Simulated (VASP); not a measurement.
# Energy of SnS2 along an even scaling of the cell

System: SnS2 (R-3m, 3 atoms in the cell).
Method: Kohn-Sham DFT of a periodic cell, PBE, VASP PAW PBE potentials, recommended, no spin polarisation (VASP 6.6.1).

The 7 runs differ only in the geometry, by an even scaling of the cell at fixed fractional positions. The structure was built on a prototype by a generator; it need not be a known phase.

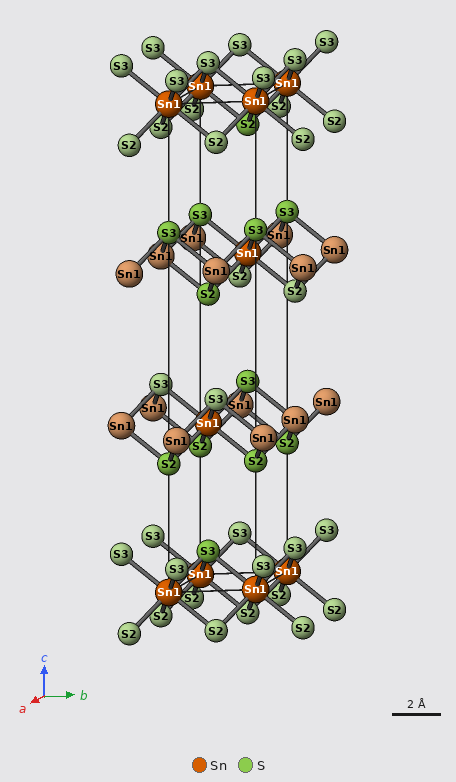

Figure 1. The structure of run 4 (ball-and-stick view of the cell 3 times as large as that of the calculation, set on its symmetry axes, seen slightly off an axis; neighbours outside the cell are drawn fainter; atoms are numbered from 1 in the order of the input).

**INCAR of run 4**
```
ALGO     = Normal         # electronic algorithm
EDIFF    = 1E-7           # SCF threshold, eV
ENCUT    = 520            # plane-wave cutoff, eV
GGA      = PE             # functional
ISIF     = 2              # what is computed and relaxed
ISMEAR   = -1             # smearing method
LASPH    = T              # aspherical terms in the spheres
LCHARG   = F              # write CHGCAR
LREAL    = F              # projectors in reciprocal space
LWAVE    = F              # write WAVECAR
NBANDS   = 20             # bands
NELM     = 100            # most SCF steps
PREC     = Accurate       # precision mode
SIGMA    = 0.05           # smearing width, eV
```

**KPOINTS of run 4**
```
k-points
0
Gamma
  8 8 8
```

**POSCAR of run 4**
```
SnS2
1.0
    1.8514300000      1.0689200000      7.0317000000
   -1.8514300000      1.0689200000      7.0317000000
    0.0000000000     -2.1378500000      7.0317000000
Sn S
1 2
Direct
    0.0000000000      0.0000000000      0.0000000000
    0.2632900000      0.2632900000      0.2632900000
    0.7367100000      0.7367100000      0.7367100000
```

Command:
```bash
cat potpaw_PBE.64/Sn_d/POTCAR potpaw_PBE.64/S/POTCAR > POTCAR
mpirun -np 1 vasp_std > vasp.out
```

Lattice vectors (Å) and fractional positions of run 4:
```
   1.851430    1.068920    7.031700
  -1.851430    1.068920    7.031700
   0.000000   -2.137850    7.031700
Sn  0.000000  0.000000  0.000000
S   0.263290  0.263290  0.263290
S   0.736710  0.736710  0.736710
```

Run 6 has the same physical settings and fractional positions; its lattice vectors (Å) are:
```
   1.875794    1.082986    7.124233
  -1.875794    1.082986    7.124233
   0.000000   -2.165983    7.124233
```

**Results, with one run withheld**

```csv
run,volume per atom (Å³),"free energy per atom, from the lowest run given (meV)",pressure (GPa),gap on the mesh (eV)
1,26.162,20.71,4.23,1.59
2,26.719,8.72,2.62,1.55
3,27.275,2.01,1.18,1.51
4,27.832,0.00,−0.09,1.47
5,28.389,2.19,−1.23,1.43
6,28.945,?,?,?
7,29.502,17.34,−3.14,1.35
```

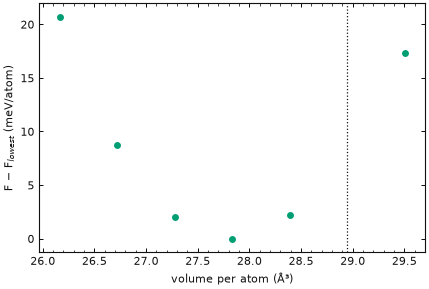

Figure 2. Free energy per atom of the runs given; the dotted line marks run 6.

Fit the runs given and predict run 6.

A cubic polynomial in V^(−2/3) (the Birch–Murnaghan form), fitted to the 6 runs given, misses them by under 0.01 meV per atom. With x = V^(−2/3) − 0.10947 Å⁻², it reads F = 0.27548 + 1050 x + 1e+06 x² + 3.4865e+06 x³ (meV per atom). At run 6 it gives 8.09 meV per atom, and the run itself gives 8.10. The slope of the fit gives a pressure −dF/dV of −2.20 GPa there, and the run prints −2.24 GPa. The fit has its minimum at 27.810 Å³ per atom, where V d²F/dV² gives 60.4 GPa. Cell shape and fractional positions are held, so this is the stiffness under even scaling; the relaxed bulk modulus wasn't computed and can be far lower in a crystal of layers, chains or molecules like this one. The gap on the mesh goes, without turning, from 1.59 eV in run 1 to 1.35 eV in run 7; run 6 has 1.39 eV. These are gaps of this functional on this mesh, which can miss the band edges; they aren't the measured gap.

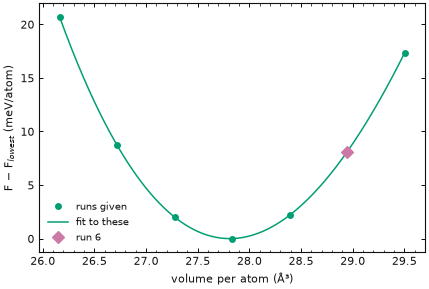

Figure 3. The fit and the withheld run.

**OSZICAR and lines of OUTCAR (run 6)**
```
N       E                     dE             d eps       ncg     rms          rms(c)
DAV:   1     0.211624210904E+03    0.21162E+03   -0.12199E+04  2636   0.141E+03
DAV:   2     0.119696111607E+02   -0.19965E+03   -0.19211E+03  2896   0.372E+02
DAV:   3    -0.127654788478E+02   -0.24735E+02   -0.24166E+02  3212   0.118E+02
DAV:   4    -0.136840643131E+02   -0.91859E+00   -0.91662E+00  3208   0.246E+01
DAV:   5    -0.137144644384E+02   -0.30400E-01   -0.30397E-01  3748   0.439E+00    0.761E+00
DAV:   6    -0.132149496124E+02    0.49951E+00   -0.10790E+00  3936   0.104E+01    0.557E+00
DAV:   7    -0.131975258155E+02    0.17424E-01   -0.26193E-01  3064   0.301E+00    0.198E+00
DAV:   8    -0.131971965725E+02    0.32924E-03   -0.24959E-02  3520   0.144E+00    0.538E-01
DAV:   9    -0.131976284380E+02   -0.43187E-03   -0.28588E-03  3084   0.410E-01    0.147E-01
DAV:  10    -0.131976413495E+02   -0.12912E-04   -0.34332E-04  3308   0.118E-01    0.719E-02
DAV:  11    -0.131976964945E+02   -0.55145E-04   -0.86544E-05  2832   0.575E-02    0.333E-02
DAV:  12    -0.131976944461E+02    0.20484E-05   -0.43792E-06  3360   0.136E-02    0.175E-02
DAV:  13    -0.131976963227E+02   -0.18766E-05   -0.34771E-06  2816   0.121E-02    0.677E-03
DAV:  14    -0.131976962815E+02    0.41212E-07   -0.19767E-07  2840   0.271E-03
   1 F= -.13197696E+02 E0= -.13197696E+02  d E =-.130163E-06
[... from OUTCAR:]
  free energy    TOTEN  =       -13.19769628 eV
  energy without entropy =      -13.19769615  energy(sigma->0) =      -13.19769622
 E-fermi :   2.7788     XC(G=0):  -8.2365     alpha+bet : -8.8761
  free  energy   TOTEN  =       -13.1976962815 eV
  energy  without entropy=      -13.1976961513  energy(sigma->0) =      -13.19769622
```

Wall-clock times with 3 atoms in the input: PBE single point, 4.6 min; PBE equation of state (6 runs), 5.4 to 6.4 min each. They ran on one MPI rank of Intel Xeon Platinum 8375C (Ice Lake). The times give a sense of scale, and aren't a controlled comparison. The hosts were shared with other jobs.
